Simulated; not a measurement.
The compound is NaH (space group P-6m2, No. 187), taken as coordinates from a relaxation with DFT PBE, scalar-relativistic, plane waves, PAW; the starting structure was generated, so it need not be a known form of this composition.

```cif
data_structure
_symmetry_space_group_name_H-M 'P-6m2'
_symmetry_Int_Tables_number 187
_cell_length_a 3.7288
_cell_length_b 3.7288
_cell_length_c 5.1879
_cell_angle_alpha 90.000
_cell_angle_beta 90.000
_cell_angle_gamma 120.000
_cell_volume 62.47
loop_
_atom_site_label
_atom_site_type_symbol
_atom_site_symmetry_multiplicity
_atom_site_Wyckoff_symbol
_atom_site_fract_x
_atom_site_fract_y
_atom_site_fract_z
_atom_site_occupancy
Na1 Na 1 d 0.33333 0.66667 0.50000 1
H1 H 1 b 0.00000 0.00000 0.50000 1
```

Bonds are taken as H–Na below 2.4 Å. Atoms with one bond or none are removed and atoms with two bonds are replaced by edges, until no such atom is left.

Derive the underlying net.

The result is a uninodal 3-connected, two-periodic (layers) net: Na and H are 3-connected nodes. It is the hcb net, known from graphene. The layers lie parallel to (001).

```
    node  links  point symbol  coordination sequence
Na and H      3            6³   3 6 9 12 15 18 21 24
```

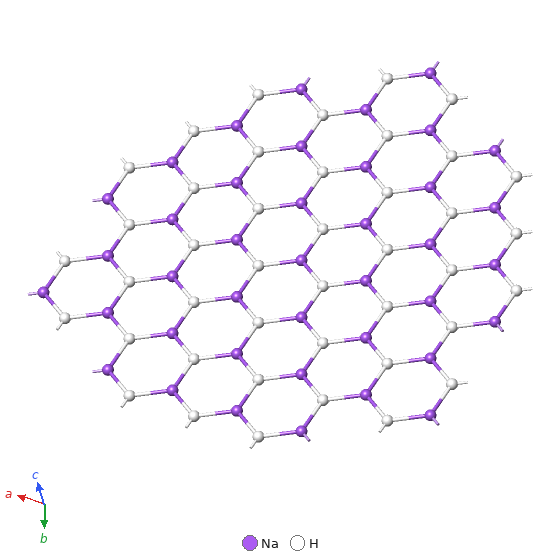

Nodes are coloured by element. One layer is drawn. Edges to nodes outside the piece are drawn as stubs.

Timing: the PBE cell relaxation behind this (2 atoms in its input) took 5.7 s of wall time on one thread of Arm Neoverse V2, with a peak memory of 0.38 GiB. The command was `dft run input.yaml --threads 1 --pin off --max-ram 2048MiB --backend cpu --events-out ev --progress --plain --runs-dir out`. The host was shared, and the program was a development build.
